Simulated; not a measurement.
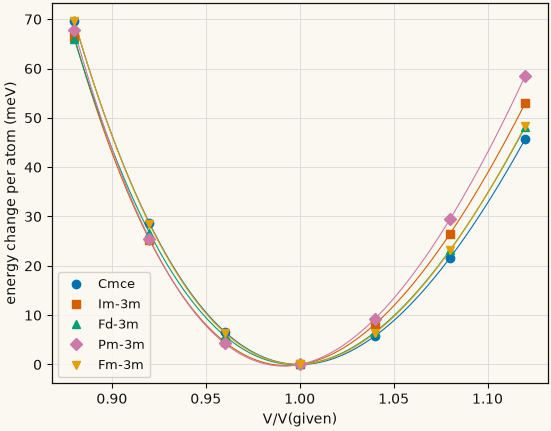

Caption: Energy change per atom against V/V(given), with one curve for each structure, for As. Each energy curve has its own zero, so the curves don't rank the structures.

Settings that differ: Cmce: k mesh 10×10×7; Im-3m: k mesh 14×14×14; Fd-3m: k mesh 10×10×10; Pm-3m: k mesh 13×13×13; Fm-3m: k mesh 14×14×14; V(given) differs: Cmce 42.89 Å³/atom, Im-3m 21.08 Å³/atom, Fd-3m 30.72 Å³/atom, Pm-3m 22.27 Å³/atom, Fm-3m 21.44 Å³/atom.

The fitted equilibrium volumes, smallest first, are Im-3m 20.94, Fm-3m 21.42, Pm-3m 22.08, Fd-3m 30.65, Cmce 42.89 Å³/atom. The fitted bulk moduli, smallest first, are Cmce 28.9, Fd-3m 40.5, Fm-3m 59.6, Im-3m 62.5, Pm-3m 63.1 GPa.

How it was computed, with an electronic-structure code: plane-wave DFT, scalar-relativistic PAW made under PBE with cores redone for the functional, no dispersion; the given relaxed cell is scaled uniformly, energy at zero smearing counts from the unscaled cell, pressure at the given Fermi-Dirac smearing is positive in compression. Level: BLYP, no spin polarisation.

wave cutoff 420 eV; smearing width 0.1 eV.

Limits of the calculation: bonds stretch with the cell, so the curve is stiffer than the relaxed crystal (Cmce); no dispersion: the cell expands far past the measured one (Cmce).

One of the inputs:
```
crystal:
  lattice:
    - [0.0, 3.0897114025, 3.0897114025]
    - [3.0897114025, 0.0, 3.0897114025]
    - [3.0897114025, 3.0897114025, 0.0]
  atoms:
    - { symbol: As, position: [0.125, 0.125, 0.125] }
    - { symbol: As, position: [0.875, 0.875, 0.875] }
hamiltonian:
  xc: blyp
  pseudopotentials:
    kind: paw
    paw:
      As: "pseudopotentials/As.paw"
basis:
  ecutwfc: 420
  fft_grid_basis: typed
kpoints:
  mp_grid: { grid: [10, 10, 10], shift: [0, 0, 0] }
magnetization:
  spin_polarized: false
scf:
  occupations: { method: fermi_dirac, width: 0.1 }
  lower_state_search: "off"
output:
  stress: true
```

Time and hardware: 35 timed runs behind this (BLYP equation of state) took 0.49 to 46 s of wall time each (median 0.89 s), on 2 threads of Arm Neoverse N1 (where recorded). Some hosts were shared, so the times are rough. The program was a development build.
